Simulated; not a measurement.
System: NaAlO$_{2}$, space group R-3m (No. 166), 4 atoms in the primitive cell, relaxed with r2SCAN; a = 2.865 Å, c = 15.841 Å (hexagonal axes). Starting point: PBE, built-in PAW set, no spin polarisation, no spin-orbit coupling, 6×6×6 k mesh, 420 eV cutoff, fixed occupations. Many-body step: G0W0 with empty bands 61, screening cutoff 80 eV and frequency treatment contour deformation.

In PBE the smallest gap over these k points is 5.12 eV, with direct gaps of 5.12 eV at Γ, 7.29 eV at Z and 9.24 eV at F.

Question: What does G0W0 give?

Answer: Over the k points that were corrected, the smallest gap goes from 5.12 eV in PBE (direct at Γ) to 7.38 eV in G0W0 (direct at Γ), a change of +2.26 eV (+44 %). Counted from the valence top, the lowest empty level moves by +2.26 eV at Γ, +2.59 eV at Z and +2.26 eV at F; over the 25 points that were corrected the shifts run from +2.23 to +2.59 eV: a spread of 0.36 eV on a mean of 2.41 eV, so one scissor shift describes this level only roughly. The top filled level also moves against the valence top, by −0.23 eV at (0.17, −0.50, −0.17). The quasiparticle weight (renormalisation factor) lies between 0.80 and 0.86 for the top filled and first empty levels.

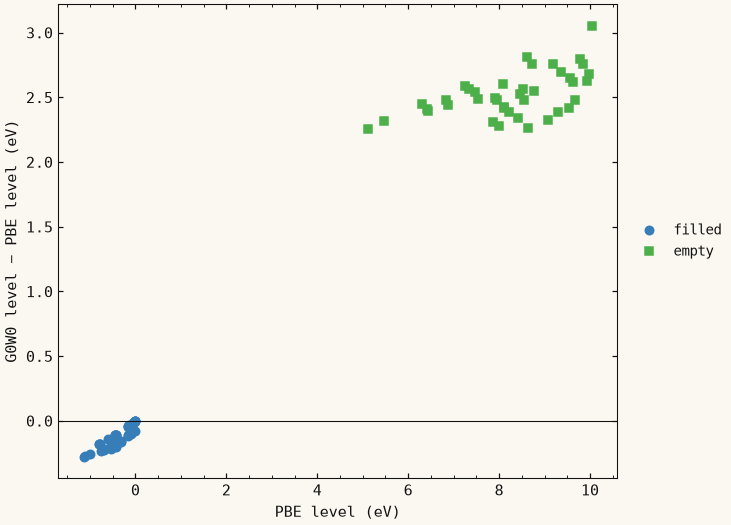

Change of each level from PBE to G0W0 against its PBE energy, both sets counted from their own valence top.

| k point | PBE direct gap (eV) | G0W0 direct gap (eV) |
| --- | --- | --- |
| Γ | 5.12 | 7.38 |
| Z | 7.29 | 9.89 |
| F | 9.24 | 11.64 |

The k mesh is coarse (spacing up to 0.43 Å⁻¹), so the values aren't converged. The cell was built by a generator and needn't be a form met in nature. Bands, cutoffs and mesh are finite, so these values aren't at the basis limit.

The run behind this (4 atoms in its input) needed 90 s of wall time on 2 threads of Arm Neoverse V2, with a peak memory of 0.35 GiB. Command: `dft run input.yaml --threads 2 --pin off --max-ram 3686MiB --backend cpu --events-out ev --progress --plain --runs-dir out`. The host was shared, and the program was a development build.
